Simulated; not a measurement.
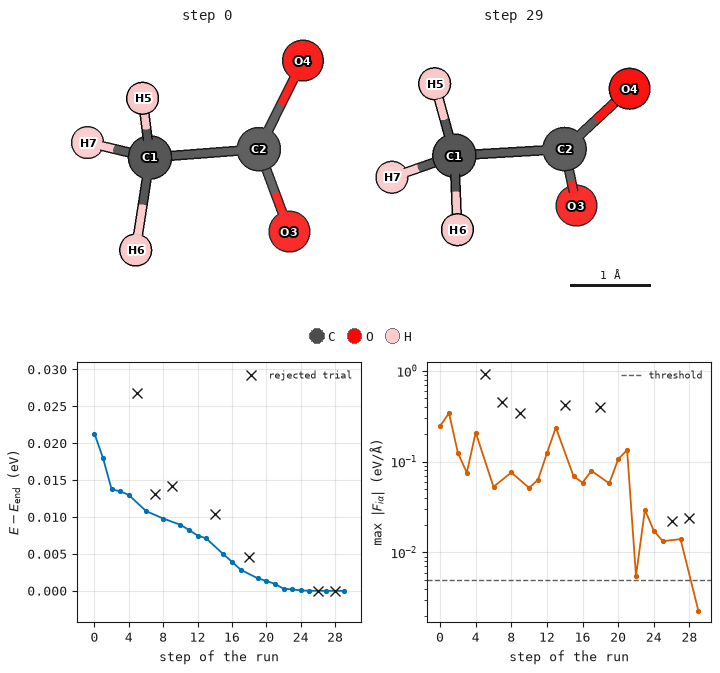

First and last geometry of a constrained relaxation of C2H3O2 (charge −1), with the history of the run. The picture is a ball-and-stick view, seen at a tilt.

Computed with RKS PBE0-D4/def2-TZVPD. Settings: held fixed: the distance between atoms 1 (C) and 6 (H), counting from 1; force threshold 0.005 eV/Å; at most 200 steps.

Q: Read the history and describe the run.

A: It converged. The largest move after the best rigid fit is that of O4, 0.66 Å. By element the largest moves are O 0.66 Å, H 0.47 Å, C 0.06 Å. Among the contacts that change: C1–C2 1.551 → 1.546 Å, C1–H7 1.096 → 1.092 Å. Among the angles between lasting bonds that change: H5–C1–H6 110.5° → 105.9°, C2–C1–H7 108.4° → 112.5°, H5–C1–H7 108.0° → 111.8°. Among other motions, groups turn about C1–C2 by about 55°. After 22 accepted moves (29 points after the start) the energy has fallen by 0.021 eV. The largest force component goes from 0.25 to 0.0023 eV/Å. The line search rejected the trial steps at points 5, 7, 9, 14, 18, 26, 28 of the run, counted from 0.

Run time: the run behind this (7 atoms in its input) took 89 s on 2 threads (processor not recorded). The program was a development build.
